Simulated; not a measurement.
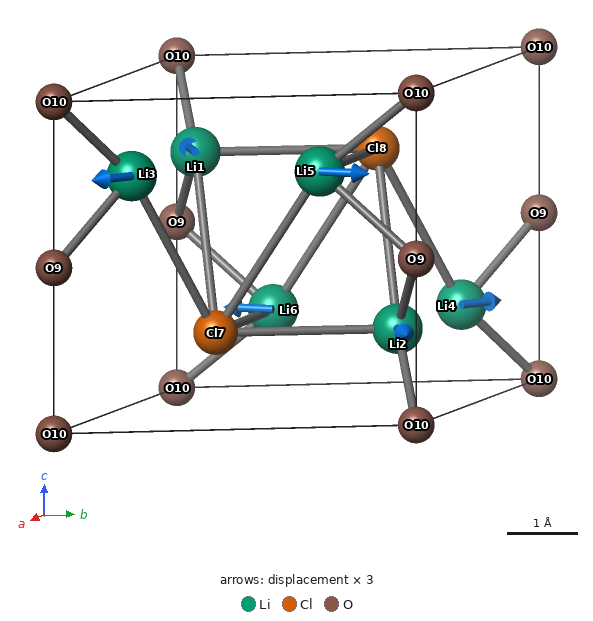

A relaxation of crystalline Li3ClO (built on the Cs3BrO-194 type type). The starting structure is drawn; blue arrows show the displacements (the part carried along by the change of the cell is left out), magnified 3 times.

The picture is a ball-and-stick view of the cell of the calculation, seen slightly off an axis.

Theory: DFT, PBEsol, plane waves, PAW. Set-up: plane-wave cutoff 420 eV; k-point mesh 6 × 6 × 4; occupations fermi dirac; smearing width 0.03 eV; no spin polarisation; cell and atoms relaxed; force threshold 0.01 eV/Å; at most 120 steps.

Q: Describe the change and its energy.

A: The energy falls by 1.525 eV per cell of the calculation in 7 accepted moves (9 points after the start). Largest force component: 1.6 eV/Å at the start, 0.0018 eV/Å at the end. Pressure: 1.27 GPa at the start and 0.02 GPa at the end. At 2 points the geometry stayed and the basis and grid were re-selected for the new cell (energy shift of 63.4 meV per cell of the calculation at most each time). The largest moves relative to the cell, 0.26 Å, are those of Li1, Li2, Li3, Li4, Li5 and Li6. Li1 goes along [−2 −1 0]. O and Cl stay in place. The drawn cell changes as follows: a = b 5.333 → 5.563 Å (+4.3 %), c 4.848 → 5.299 Å (+9.3 %); the volume changes by +19.0 %. Some distances before and after: Li1–Cl7 2.904 → 3.275 Å, Li1–Li3 2.562 → 2.229 Å, Li1–Cl8 2.667 → 2.800 Å, Li1–O10 1.912 → 1.847 Å. Among the angles between lasting bonds that change: O9–Li5–O10 78.7° → 91.7°, Li1–Cl8–Li1 177.4° → 166.9°, Li1–Cl8–Li5 62.6° → 73.1°. The space group stays P6_3/mmc (No. 194). The run took 12 s on 4 threads of Arm Neoverse V2, on a shared host, peak memory 0.49 GiB.
